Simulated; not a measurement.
Ge$_{12}$H (slab)

```xyz
26
Lattice="4.0738 0.0000 0.0000 0.0000 7.0560 0.0000 0.0000 0.0000 33.6041" Properties=species:S:1:pos:R:3 pbc="T T T"
Ge    0.0000    5.4918   25.0018
Ge    2.0369    2.2938   25.6561
Ge    0.0000    3.4300   26.5063
Ge    2.0369    6.9561   25.1567
Ge    0.0000    4.7594   22.6001
Ge    2.0369    1.0608   22.7903
Ge    0.0000    2.3067   21.9993
Ge    2.0369    5.8503   21.6844
Ge    0.0000    2.3415   19.4531
Ge    2.0369    5.8789   19.2354
Ge    0.0000    0.0279   18.4843
Ge    2.0369    3.4899   18.5471
Ge    0.0000    0.0137   16.0013
Ge    2.0369    3.5119   16.0406
Ge    0.0000    4.7003   15.2042
Ge    2.0369    1.1776   15.1740
Ge    0.0000    4.7040   12.6977
Ge    2.0369    1.1760   12.6977
Ge    0.0000    2.3520   11.8663
Ge    2.0369    5.8800   11.8663
Ge    0.0000    2.3520    9.3715
Ge    2.0369    5.8800    9.3715
Ge    0.0000    0.0000    8.5402
Ge    2.0369    3.5280    8.5402
H     0.0000    0.0000    7.0001
H     2.0369    3.5280    7.0001
```

Relaxed with some atoms or directions held in place (force components of up to 0.6 eV/Å remain).

Computed with an electronic-structure code, DFT PBE, scalar-relativistic, plane waves, PAW.

Predict the valence pseudo-density and electron localisation function between the atoms.

Ge–H (1.54 Å): ρ is about 1 e/Å³ halfway; the ELF climbs to about 1 towards the hydrogen.
Ge–Ge (2.48 Å): ρ is about 0.49 e/Å³ halfway; the ELF peaks at about 0.80 between the atoms: localised, covalent bonding.

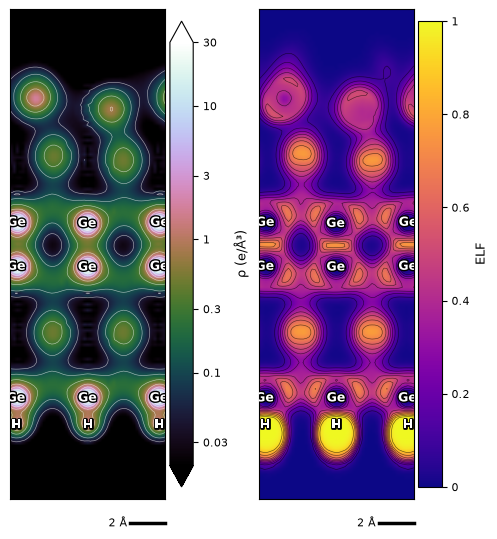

Computed valence pseudo-density and electron localisation function on the (110) plane of the calculation cell, a cut from vacuum to vacuum, in this order. Atoms just off the plane (Ge, 0.6 Å away) can leave unmarked features too.

Core electrons are frozen (PAW), and the valence fields are smoothed inside the atomic spheres.

The PBE relaxation behind this (26 atoms in its input) took 7.3 min of wall time on 16 threads of Arm Neoverse N1, with a peak memory of 13 GiB. Launch command: `dft run input.yaml --threads 16 --pin off --max-ram 24576MiB --backend cpu --events-out ev --progress --plain --runs-dir out`. The host was shared, so the time is rough. The program was a development build.
